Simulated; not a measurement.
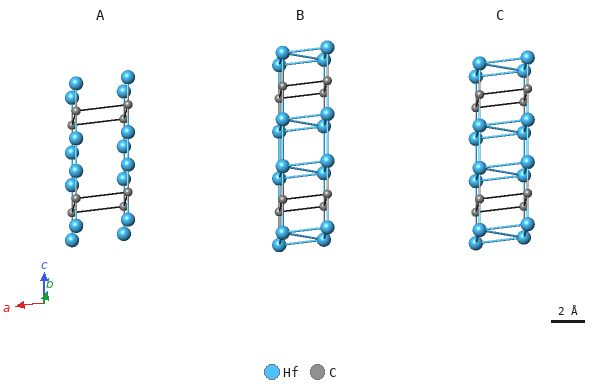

3 geometries from one relaxation of crystalline Hf₂C (a generated structure, set up in P6/mmm) (coarse preliminary run), in shuffled order. Style: ball-and-stick. Shown: the cell of the calculation, from a free direction.

All numbers below come from an electronic-structure code, DFT PBE, scalar-relativistic, plane waves, PAW. Set-up: plane-wave cutoff 420 eV; k-point mesh 6 × 6 × 4; occupations gaussian; smearing width 0.1 eV; no spin polarisation; cell and atoms relaxed; force threshold 0.04 eV/Å; at most 70 steps.

Question: Order the frames from highest to lowest energy.

Answer: A, C, B. They are steps 0, 4, 13, at +5.809 eV per cell of the calculation, +0.575 eV per cell of the calculation relative to the last. Over 10 accepted moves (13 points after the start) the energy falls by 5.809 eV per cell of the calculation. The largest force component goes from 5.2 to 0.01 eV/Å. Pressure: 41.39 GPa at the start and −0.02 GPa at the end. The line search rejected the trial step at point 8 of the run, counted from 0. The SCF was repeated twice at an unchanged geometry on a basis and grid sized afresh for the cell, which shifted the energy by 97.0 meV per cell of the calculation at most. The largest moves relative to the cell, 0.15 Å, are those of Hf atoms. C stays in place. The volume changes by −4.0 %, with a = b 3.560 → 3.064 Å (−13.9 %), c 5.577 → 7.229 Å (+29.6 %). Near-neighbour distances that change, for instance: Hf–Hf 2.075 → 2.988 Å, Hf–Hf 3.560 → 3.064 Å, C–Hf 1.751 → 2.121 Å. The space group stays P6/mmm (No. 191).

Time and hardware: the PBE cell relaxation behind this (3 atoms in its input) took 80 s on one thread of Intel Xeon at 2.5 GHz (Skylake/Cascade Lake), with a peak memory of 0.39 GiB. The command was `dft run input.yaml --threads 1 --pin off --max-ram 2560MiB --backend cpu --events-out ev --progress --plain --runs-dir out`. The host was shared, so the time is rough. The program was a development build.
